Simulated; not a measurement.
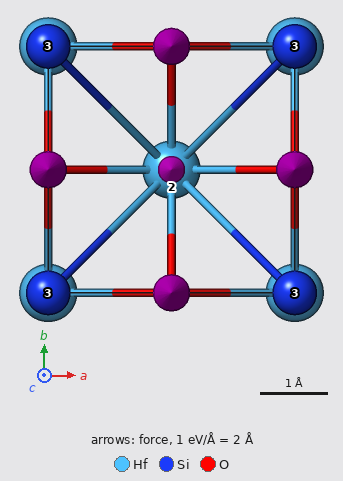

Starting geometry of a crystal of Hf$_{2}$SiO$_{6}$ (a generated structure, set up in I4/mmm) (coarse preliminary run) with the computed forces as purple arrows. Style: ball-and-stick. Shown: the conventional cell (2 times the calculation's cell), along the c axis. Lengths and directions refer to the drawn axes.

Method: DFT PBE, scalar-relativistic, plane waves, PAW.

Input file:
```yaml
crystal:
  lattice:
    - [-1.85800636, 1.85800636, 7.88285336]
    - [1.85800636, -1.85800636, 7.88285336]
    - [1.85800636, 1.85800636, -7.88285336]
  atoms:
    - { symbol: Hf, position: [0.66666667, 0.66666667, 0.0] }
    - { symbol: Hf, position: [0.33333333, 0.33333333, 0.0] }
    - { symbol: Si, position: [0.0, 0.0, 0.0] }
    - { symbol: O, position: [0.08333333, 0.58333333, 0.5] }
    - { symbol: O, position: [0.75, 0.25, 0.5] }
    - { symbol: O, position: [0.41666667, 0.91666667, 0.5] }
    - { symbol: O, position: [0.25, 0.75, 0.5] }
    - { symbol: O, position: [0.91666667, 0.41666667, 0.5] }
    - { symbol: O, position: [0.58333333, 0.08333333, 0.5] }
basis:
  ecutwfc: 420
kpoints:
  mp_grid: { grid: [6, 6, 6] }
hamiltonian:
  xc: pbe
scf:
  occupations: { method: gaussian, width: 0.1 }
  lower_state_search: "off"
output:
  forces: true
  stress: true
  eigenvalues: true
relax:
  adjacent_minimum: "off"
  f_tol: 0.04
  max_steps: 70
  cell: { stress_tol: 0.4 }
```

Command:
```bash
dft run input.yaml --threads 1 --pin off --max-ram 2560MiB --backend cpu --events-out ev --progress --plain --runs-dir out
```

Question: Is this structure relaxed? If not, where do the atoms go?

Answer: It isn't relaxed: the largest force vector, on O atoms, is 0.75 eV/Å. The atoms end up moving mostly along the starting forces (cosine between the two patterns 1.00). After 4 accepted moves (7 points after the start) the energy has fallen by 206 meV per atom. The largest force component goes from 0.75 to 0.0035 eV/Å. The pressure goes from −26.01 to 0.03 GPa. The line search rejected the trial step at point 2 of the run, counted from 0. At 2 points the geometry stayed and the basis and grid were re-selected for the new cell (energy shift of 3.9 meV per atom at most each time). The largest moves relative to the cell, 0.096 Å, are those of O4, O6, O8 and O9. O4 goes along −c. Largest moves by element: O 0.096 Å, Hf 0.042 Å. Si stays in place. The volume changes by −15.9 %, with a = b 3.716 → 3.499 Å (−5.8 %), c 15.766 → 14.959 Å (−5.1 %). Some distances before and after: Hf1–Si3 3.716 → 3.483 Å, Hf1–Hf1 3.716 → 3.499 Å, Hf1–O5 2.276 → 2.172 Å, Hf1–O4 2.276 → 2.180 Å. Bond angles that change, for instance: Hf1–O5–Hf1 109.5° → 107.3°. The space group stays I4/mmm (No. 139). Cost: 89 s on 1 thread of Intel(R) Xeon(R) Processor @ 2.70GHz, on a shared host, peak memory 0.5 GiB.
